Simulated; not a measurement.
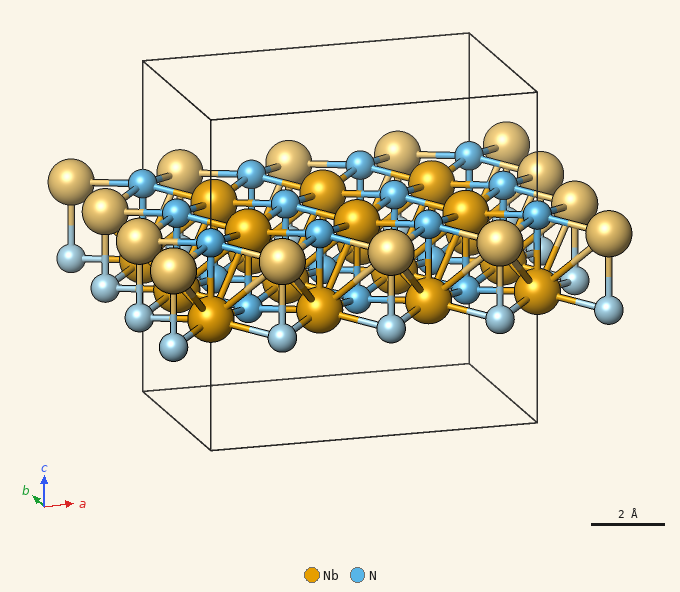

**Figure 1.** The input geometry (ball-and-stick view of the 3 × 2 repeat of the cell, with the vacuum cut short, seen slightly off an axis; neighbours outside the cell are drawn fainter).

# NbN: geometry relaxation

System: NbN (slab, 4 atoms in the cell).
Method: DFT, PBE, all-electron LAPW, scalar-relativistic, no spin polarisation.

It belongs to a series of runs on one base structure; here: atoms relaxed, LAPW.

**The input**
```yaml
crystal:
  lattice:
    - [3.1267856457, 0.0, 0.0]
    - [0.0, 3.1267856457, 0.0]
    - [0.0, 0.0, 18.211]
  atoms:
    - { symbol: Nb, position: [0.0, 0.0, 0.4469508578] }
    - { symbol: "N", position: [0.5, 0.5, 0.4335767421] }
    - { symbol: Nb, position: [0.5, 0.5, 0.5530491408] }
    - { symbol: "N", position: [0.0, 0.0, 0.5664232593] }
kpoints:
  mp_grid: { grid: [13, 13, 1] }
scf:
  occupations: { method: fermi_dirac, width: 0.1 }
hamiltonian:
  xc: pbe
  pseudopotentials: { kind: all_electron, lapw: { basis_error: 0.001 } }
output:
  forces: true
  stress: true
  eigenvalues: true
relax:
  f_tol: 0.01
  max_steps: 12
efield:
  axis: 3
  amplitude: 0
  dipole_correction: true
```

Hardware: 1 thread of AMD EPYC (Zen 3), 32 GiB of memory available, shared host.

Command:
```bash
dft run input.yaml --threads 1 --pin off --max-ram 3584MiB --backend cpu --events-out ev --progress --plain --runs-dir out
```

**What the program printed**
```
The last accepted step is kept in [file] (removed where the run ends without a failure and the disk answers)
LAPW: plane waves up to 9.446 Å⁻¹, error target 1.0e-3 eV per atom; small_component_spin mean_spin; N in spheres of 0.959 Å, 7 of its electrons in bands, Dirac shells []; Nb in spheres of 1.152 Å, 31 of its electrons in bands, Dirac shells [] (how accurate: hamiltonian.pseudopotentials.lapw.basis_error, Limitations)
Engine: dft, x86_64-unknown-linux-gnu
Pseudopotentials: kind: all_electron
Pseudopotential: Nb, LAPW, valence charge 31, lapw/all_electron/scalar/gaussian/Nb, Koelling and Harmon's equation, gaussian nucleus
Pseudopotential: N, LAPW, valence charge 7, lapw/all_electron/scalar/gaussian/N, Koelling and Harmon's equation, gaussian nucleus
Functional definition: PBE
  parameter kappa = 0.804
  parameter beta = 0.06672455060314922
  exchange = pbe_x(kappa = kappa, mu = beta*pi^2/3)
  correlation = pbe_c(beta = beta)
Crystal: 4 atoms, lattice volume = 178.045 Å³
Basis set: ecut = 339.96307109390284 eV, 2579 PW (Γ), exchange–correlation at level 2
Bands: 46, of which v1, the nominal top of the filled ones, is band 38 counted from 1 (37 counted from 0)
Symmetry: 8 space group operations
k-points: 28 of 169
Non-local potential: Nb, projectors of the file, none
Non-local potential: N, projectors of the file, none
Initial density: superposition of atomic densities (neutral atoms: chi_scale 0, normalization atom)
Initial wavefunctions: plane waves of lowest kinetic energy (no species holds an atomic orbital)
Functional: x = pbe(κ = 0.804, μ = 0.2195149727645171), c = pbe(β = 0.06672455060314922)
iter 1 solved again at ethr=2.69e-2 eV; its pass at ethr=1.00e-1 eV (dr2=2.05e1 eV) is discarded
SCF iter   1: F=—  HF=-210882.096120 eV  |F-HF|=—  |Δ(HF+E_count)|=         —  Δρ=8.58e-2  dr2=2.05e1  ethr=2.69e-2  p=-0.000 e·Å  D=-8.49e-13 V/Å  ΔV_dip=0.00 eV  dr2_dipole=2.85e-11  V_vac-E_F(+/−)=5.65/5.65 eV  ⟨swp⟩=2.0  Hψ=8312  notcnv=0
efield: sawtooth ramp at fractional position 0.9500 (placed from the atoms, in the widest stretch of the axis that holds none; the zero of the levels goes with the place), width 0.1000; the density the first Hamiltonian is built on has a dipole p = -0.000 e·Å; the dipole correction subtracts the counter field D = -1.05e-12 V/Å, which shifts the + side's vacuum level by +0.00 eV against the − side's; the planar-averaged density in the ramp window peaks in size at 4.8e-6 e/Å³
preconditioner: auto → LDOS  [metal: Δε(μ)=0.068 eV  Ē_g=11.034 eV  σ=0.100 eV  W_gap=0.17  n_scr=40 (ndim 8)  ℏωp=12.4 eV  f_vac=0.676  D(μ)=1.94/eV (n_scr^D=8)  β→1.0]
SCF iter   2: F=—  HF=-210877.655953 eV  |F-HF|=—  |Δ(HF+E_count)|=    4.44e0  Δρ=5.67e-2  dr2=1.08e1  ethr=2.69e-2  p=0.000 e·Å  D=2.36e-7 V/Å  ΔV_dip=-0.00 eV  dr2_dipole=1.43e-9  V_vac-E_F(+/−)=1.19/1.19 eV  ⟨swp⟩=3.6  Hψ=3611  notcnv=0
iter 3 solved again at ethr=6.57e-4 eV; its pass at ethr=1.43e-2 eV (dr2=4.99e-1 eV) is discarded
SCF iter   3: F=—  HF=-210874.547710 eV  |F-HF|=—  |Δ(HF+E_count)|=    3.11e0  Δρ=1.27e-2  dr2=4.99e-1  ethr=6.57e-4  p=0.000 e·Å  D=6.72e-6 V/Å  ΔV_dip=-0.00 eV  dr2_dipole=1.13e-10  V_vac-E_F(+/−)=3.40/3.40 eV  ⟨swp⟩=2.0  Hψ=6793  notcnv=0
SCF iter   4: F=—  HF=-210874.452972 eV  |F-HF|=—  |Δ(HF+E_count)|=         —  Δρ=2.69e-3  dr2=1.87e-2  ethr=6.56e-4  p=0.000 e·Å  D=3.16e-6 V/Å  ΔV_dip=-0.00 eV  dr2_dipole=7.40e-12  V_vac-E_F(+/−)=3.08/3.08 eV  ⟨swp⟩=3.0  Hψ=4180  notcnv=0
the basis was enlarged: its passes take 491.0 KiB over the memory plan, 1 of 1 planned eigensolver slots
SCF iter   5: F=—  HF=-210874.452400 eV  |F-HF|=—  |Δ(HF+E_count)|=   5.72e-4  Δρ=1.19e-3  dr2=4.25e-3  ethr=2.46e-5  p=0.000 e·Å  D=2.63e-6 V/Å  ΔV_dip=-0.00 eV  dr2_dipole=5.26e-11  V_vac-E_F(+/−)=3.09/3.09 eV  ⟨swp⟩=3.0  Hψ=4084  notcnv=0
SCF iter   6: F=—  HF=-210874.451969 eV  |F-HF|=—  |Δ(HF+E_count)|=   4.31e-4  Δρ=2.92e-4  dr2=2.59e-4  ethr=5.59e-6  p=0.000 e·Å  D=4.63e-7 V/Å  ΔV_dip=-0.00 eV  dr2_dipole=6.85e-13  V_vac-E_F(+/−)=3.18/3.18 eV  ⟨swp⟩=3.0  Hψ=4032  notcnv=0
SCF iter   7: F=—  HF=-210874.451950 eV  |F-HF|=—  |Δ(HF+E_count)|=   1.90e-5  Δρ=1.45e-4  dr2=5.94e-5  ethr=3.41e-7  p=0.000 e·Å  D=8.25e-8 V/Å  ΔV_dip=-0.00 eV  dr2_dipole=1.00e-13  V_vac-E_F(+/−)=3.20/3.20 eV  ⟨swp⟩=3.0  Hψ=4121  notcnv=0
iter 8 did not close the SCF: its close was put off until two iterations running show no level that it waits for move by more than its bar (scf_convergence_deferred on its scf_iter line)
SCF iter   8: F=-210874.451944 eV  HF=-210874.451944 eV  |F-HF|=7.72e-7  |Δ(HF+E_count)|=   5.25e-6  Δρ=1.83e-5  dr2=1.78e-6  ethr=7.82e-8  p=0.000 e·Å  D=4.81e-8 V/Å  ΔV_dip=-0.00 eV  dr2_dipole=1.91e-14  V_vac-E_F(+/−)=3.21/3.21 eV  ⟨swp⟩=3.0  Hψ=3977  notcnv=0
SCF iter   9: F=-210874.451944 eV  HF=-210874.451944 eV  |F-HF|=4.07e-7  |Δ(HF+E_count)|=   1.44e-7  Δρ=1.02e-5  dr2=4.57e-7  ethr=2.34e-9  p=-0.000 e·Å  D=-1.77e-8 V/Å  ΔV_dip=0.00 eV  dr2_dipole=1.09e-14  V_vac-E_F(+/−)=3.21/3.21 eV  ⟨swp⟩=3.0  Hψ=4130  notcnv=0
SCF 1 converged in 9 iterations: F = -210874.451944 eV  dr2 = 4.57e-7
relax step   1: F+E_penalty+E_count = -210874.45194386 eV  Δ(F+E_penalty+E_count) = +0.000e0 eV  max|allowed force component| = 2.898e-3 eV/Å  Δτ_max = 0.0000 Å  (9 SCF iters, dr2 threshold 2.50e-6 eV, accepted)
Initial density: handed on by an earlier stage of this run
Initial wavefunctions: those handed on with the density
iter 1 solved again at ethr=5.98e-10 eV; its pass at ethr=1.00e-1 eV (dr2=4.54e-7 eV) is discarded
SCF iter   1: F=—  HF=-210874.451945 eV  |F-HF|=—  |Δ(HF+E_count)|=         —  Δρ=1.01e-5  dr2=4.54e-7  ethr=5.98e-10  p=-0.000 e·Å  D=-1.77e-8 V/Å  ΔV_dip=0.00 eV  dr2_dipole=1.02e-14  V_vac-E_F(+/−)=3.21/3.21 eV  ⟨swp⟩=2.0  Hψ=5426  notcnv=0
efield: sawtooth ramp at fractional position 0.9500 (handed on by an earlier solve), width 0.1000; the density the first Hamiltonian is built on has a dipole p = -0.000 e·Å; the dipole correction subtracts the counter field D = -1.77e-8 V/Å, which shifts the + side's vacuum level by +0.00 eV against the − side's; the planar-averaged density in the ramp window peaks in size at 2.1e-6 e/Å³
preconditioner: auto → LDOS  [metal: Δε(μ)=0.028 eV  Ē_g=8.843 eV  σ=0.100 eV  W_gap=0.07  n_scr=40 (ndim 8)  ℏωp=12.4 eV  f_vac=0.701  D(μ)=2.45/eV (n_scr^D=8)  β→1.0]
SCF iter   2: F=—  HF=-210874.451944 eV  |F-HF|=—  |Δ(HF+E_count)|=   6.08e-7  Δρ=5.98e-6  dr2=7.77e-8  ethr=5.98e-10  p=-0.000 e·Å  D=-9.48e-9 V/Å  ΔV_dip=0.00 eV  dr2_dipole=1.42e-14  V_vac-E_F(+/−)=3.21/3.21 eV  ⟨swp⟩=3.0  Hψ=4120  notcnv=0
SCF iter   3: F=-210874.451944 eV  HF=-210874.451944 eV  |F-HF|=1.69e-8  |Δ(HF+E_count)|=   2.76e-8  Δρ=1.48e-6  dr2=1.61e-8  ethr=1.02e-10  p=-0.000 e·Å  D=-8.37e-9 V/Å  ΔV_dip=0.00 eV  dr2_dipole=2.20e-16  V_vac-E_F(+/−)=3.21/3.21 eV  ⟨swp⟩=3.0  Hψ=4088  notcnv=0
SCF 2 converged in 3 iterations: F = -210874.451944 eV  dr2 = 1.61e-8
relax step   2: F+E_penalty+E_count = -210874.45194413 eV  Δ(F+E_penalty+E_count) = -2.742e-7 eV  max|allowed force component| = 2.987e-3 eV/Å  Δτ_max = 0.0000 Å  (3 SCF iters, accepted)
```

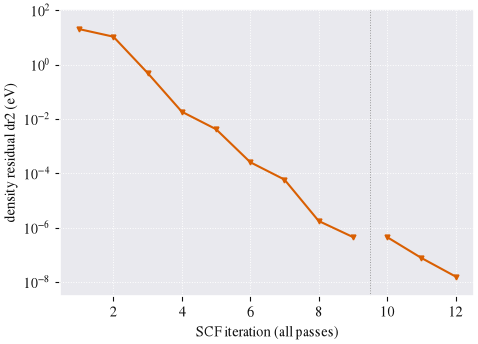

**Figure 2.** Convergence of the self-consistent field: density residual dr2 against the SCF iteration. The dotted lines part the SCF passes of the relaxation: geometry steps, rejected trials and re-solves on a re-selected basis. The passes take 9 and 3 iterations.

```
SCF converged after 3 iterations
Free energy (F): -210874.451944 eV
Harris-Foulkes:  -210874.451944 eV  (|F-HF|=1.69e-8)
Internal energy: -210874.372226 eV  (E = F + TS)
E sigma→0 (E₀):  -210874.412085 eV
Entropy (-TS):   -0.079718 eV (-19.930 meV/atom)
Fermi energy:    2.844757 eV
Dipole field:    D = -0.000000 V/Å  (p = -0.000000 e·Å, saw-weighted, corrected)
Work function:   Φ+ = 3.2104 eV   Φ− = 3.2104 eV
Levels:          The Fermi level and band energies are counted from a zero that moves with the ramp; work functions are not
--- Per-component energies (eV) ---
  E_band       = -11783.390120
  E_kinetic    = 218043.115373
  E_xc         = -6852.329973
  E_efield     = 0.000000  (sawtooth field / dipole correction)
  E_electrostatic = -422065.157626  (all electrons and nuclei)
  E_smearing   = -0.079718  (= −TS)
  E_closure    = 0.000000  (closes the sum)
  E_atoms      = -210834.581276  (free atoms, spherical and without spin; not in F)
  Σ components = -210874.451944   (vs F -210874.451944, Δ=0.00e0)
  Basis errors (estimates in eV, not in F): energy 4.8e-4 per atom: plane waves 4.3e-4 (2.6e-4 summed), levels above the bands 6.3e-17, relativity 6.4e-8, radial functions 5.0e-5, core shells 1.6e-10; eigenvalues (radial functions only) 3.7e-6; not estimated: angular momenta, meshes, grids; target (lapw.basis_error) 1.0e-3; muffin-tin radii N 0.959 Å, Nb 1.152 Å
--- Forces (eV/Å), atoms counted from 1 ---
  atom   1  Nb    -0.00000000     0.00000000    -0.00232152
  atom   2  N     -0.00000000     0.00000000     0.00298613
  atom   3  Nb     0.00000000     0.00000000     0.00232208
  atom   4  N      0.00000000     0.00000000    -0.00298667
  max |Σ_I F_I| component: 1.79e-8 eV/Å
--- Stress (GPa, compression-positive) ---
       -5.963682       0.000000      -0.000000
        0.000000      -5.963682       0.000000
       -0.000000       0.000000      -0.003744
  P = ⅓ Tr σ = -3.9770 GPa (-39.770 kbar)
--- Band table (eV; the first three rows and the last of 28) ---
  k-point 0: bands = ["-433.5259", "-433.5259", "-374.8334", "-374.8334", "-341.4190", "-341.4190", "-341.4190", "-341.4190", "-341.3861", "-341.3861", "-191.0147", "-191.0147", "-191.0043", "-191.0043", "-190.9887", "-190.9887", "-190.9748", "-190.9748", "-190.9748", "-190.9748", "-53.1589", "-52.9922", "-29.4788", "-29.1524", "-29.1524", "-28.9307", "-28.8367", "-28.8367", "-13.1620", "-12.8704", "-2.2176", "-1.6257", "-1.3299", "-0.3133", "-0.3133", "-0.0510", "-0.0510", "0.9885", "2.2721", "2.2721", "2.5545", "3.2554", "4.7675", "4.9117", "5.0332", "5.9367"]
  k-point 1: bands = ["-433.5259", "-433.5259", "-374.8334", "-374.8334", "-341.4190", "-341.4190", "-341.4190", "-341.4190", "-341.3861", "-341.3861", "-191.0147", "-191.0147", "-191.0043", "-191.0043", "-190.9887", "-190.9887", "-190.9748", "-190.9748", "-190.9748", "-190.9748", "-53.1542", "-52.9923", "-29.4795", "-29.2058", "-29.1442", "-28.9078", "-28.8612", "-28.8374", "-13.0841", "-12.8056", "-2.2387", "-1.7306", "-1.5378", "-0.7072", "-0.6316", "-0.3358", "0.1242", "1.3423", "2.2833", "2.3240", "2.6160", "3.6725", "4.9895", "5.1654", "5.2452", "6.0175"]
  k-point 2: bands = ["-433.5259", "-433.5259", "-374.8334", "-374.8334", "-341.4190", "-341.4190", "-341.4190", "-341.4190", "-341.3861", "-341.3861", "-191.0147", "-191.0147", "-191.0043", "-191.0043", "-190.9887", "-190.9887", "-190.9748", "-190.9748", "-190.9748", "-190.9748", "-53.1406", "-52.9928", "-29.4871", "-29.3226", "-29.1206", "-28.9215", "-28.8756", "-28.8402", "-12.8638", "-12.6223", "-2.3620", "-2.1621", "-1.9996", "-1.2913", "-1.2523", "-0.9749", "0.6109", "1.9972", "2.3426", "2.4776", "2.7985", "4.5735", "5.2062", "5.7009", "5.9850", "6.0544"]
  k-point 27: bands = ["-433.5259", "-433.5259", "-374.8334", "-374.8334", "-341.4190", "-341.4190", "-341.4190", "-341.4190", "-341.3861", "-341.3861", "-191.0147", "-191.0147", "-191.0043", "-191.0043", "-190.9887", "-190.9887", "-190.9748", "-190.9748", "-190.9748", "-190.9748", "-52.9965", "-52.9941", "-29.6327", "-29.6290", "-29.1983", "-29.1503", "-29.1141", "-29.0708", "-12.6318", "-12.6273", "-1.8079", "-1.7914", "-1.6807", "-1.6392", "-1.1424", "-0.9466", "-0.2182", "0.0126", "5.0067", "5.0227", "5.5348", "5.6480", "5.9170", "5.9919", "6.8137", "6.9056"]
--- Relaxed structure (2 steps of the walk, 2 accepted, 0 SCFs on fresh bases) ---
  F+E_penalty+E_count = -210874.45194413 eV   max|allowed force component| = 2.987e-3 eV/Å
  atoms:
    - { symbol: Nb, position: [0.0, 0.0, 0.4469508578] }
    - { symbol: N, position: [0.5, 0.5, 0.4335767421] }
    - { symbol: Nb, position: [0.5, 0.5, 0.5530491408] }
    - { symbol: N, position: [0.0, 0.0, 0.5664232593] }
```

**Trajectory as extended XYZ (Å, eV, eV/Å), 2 frames, from step=1 to step=2**
```
4
Lattice="3.1268 0.0000 0.0000 0.0000 3.1268 0.0000 0.0000 0.0000 18.2110" Properties=species:S:1:pos:R:3:forces:R:3 step=1 energy=-210874.45194
Nb    0.0000    0.0000    8.1394    0.0000   0.0000  -0.0029
N     1.5634    1.5634    7.8959    0.0000   0.0000   0.0027
Nb    1.5634    1.5634   10.0716    0.0000   0.0000   0.0029
N     0.0000    0.0000   10.3151    0.0000   0.0000  -0.0027
4
Lattice="3.1268 0.0000 0.0000 0.0000 3.1268 0.0000 0.0000 0.0000 18.2110" Properties=species:S:1:pos:R:3:forces:R:3 step=2 energy=-210874.45194
Nb    0.0000    0.0000    8.1394    0.0000   0.0000  -0.0023
N     1.5634    1.5634    7.8959    0.0000   0.0000   0.0030
Nb    1.5634    1.5634   10.0716    0.0000   0.0000   0.0023
N     0.0000    0.0000   10.3151    0.0000   0.0000  -0.0030
```

**Summary**

- outcome: converged
- electrons in bands: 76
- free energy: −210874.4519 eV
- Fermi energy: 2.845 eV
- final volume: 178.05 Å³
- largest force (length of the vector) at the end: 0.003 eV/Å
- wall time: 3.3 min
- peak memory: 0.7 GiB
